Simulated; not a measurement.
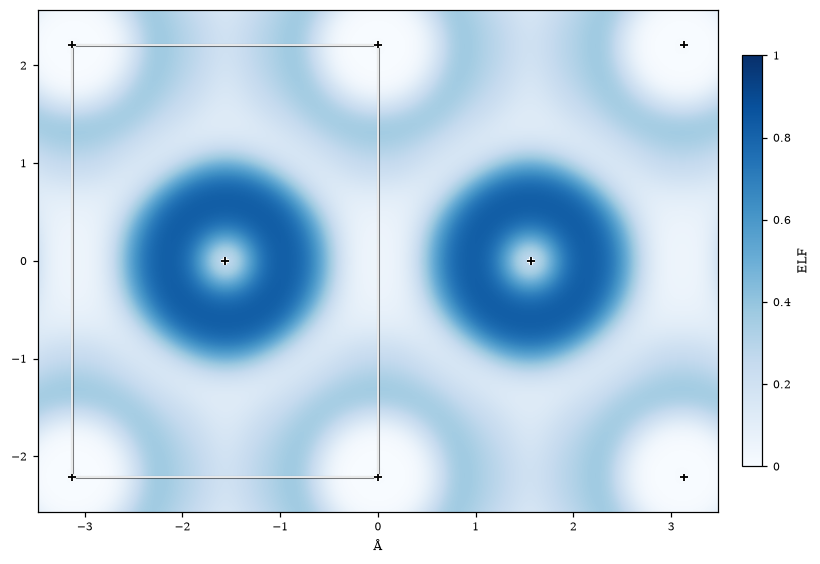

The electron localisation function on a plane through atoms (crosses mark nuclei in the plane).

These are results of an electronic-structure code, DFT PBE, scalar-relativistic, plane waves, PAW, not measurements.

Candidates:
A. ZrSe2, a = 3.80 Å, b = 3.80 Å, c = 29.99 Å, α = 90.00°, β = 90.00°, γ = 120.00°. A structure generated by program, which may or may not match a known phase.
B. SrPt2, a = 3.18 Å, b = 3.18 Å, c = 7.05 Å, α = 90.00°, β = 90.00°, γ = 120.00°. Space group P-3m1; a structure generated by program, which may or may not match a known phase.
C. SnO, a = 3.13 Å, b = 3.13 Å, c = 3.13 Å, α = 90.00°, β = 90.00°, γ = 90.00°. Space group Pm-3m; a structure generated by program, which may or may not match a known phase.

Which candidate gave the map?

Candidate C: SnO on the (110) plane of the conventional cell, which holds Sn and O. Sn–O (2.71 Å): the ELF is about 0.15 at the midpoint; no shared electron pair shows on this line.

Wall times: PBE cell relaxation (2 runs, 2 to 3 atoms), 8.7 s to 1.8 min each; PBE single point (3 atoms), 65 s. They ran on one thread of Arm Neoverse V2. This isn't a like-for-like benchmark. The hosts were shared, so the times are rough. The program was a development build.
